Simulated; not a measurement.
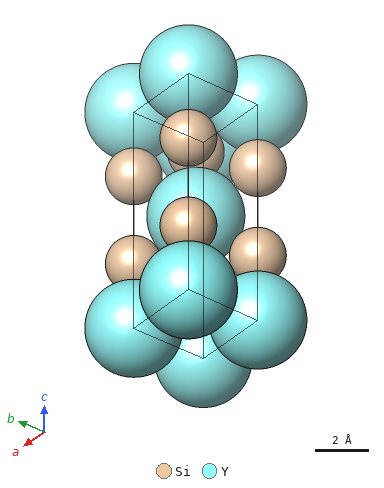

Crystal structure, space-filling style, seen from a general direction. Atoms at the boundary of the drawn cell (a repeat of the simulation cell) (the box) are drawn once for each face, edge or corner they touch.

YSi2, a = 3.39 Å, b = 3.39 Å, c = 9.96 Å, α = 90.00°, β = 90.00°, γ = 90.00°.

Electronic-structure method: unnamed code, DFT PBE, scalar-relativistic, plane waves, PAW. Parameters: plane-wave cutoff 420 eV, k-points about 0.19 Å⁻¹ apart, Gaussian smearing of 0.05 eV, no spin polarisation.

### Metal or not?

No gap: in this calculation bands cross the Fermi level.

### What pressure does the calculation give for this cell?

The computed pressure is -0.1 GPa, close to zero.

Source of the structure: a structure type filled with these elements by a generator (whether the compound takes this form wasn't checked). The cell was then strained or its atoms displaced on purpose. It went into a calculation with the program.

Time and hardware: the PBE single point behind this (3 atoms in its input) took 14 s of wall time on 2 threads of Arm Neoverse V2, with a peak memory of 0.52 GiB. The host was shared, and the program was a development build.
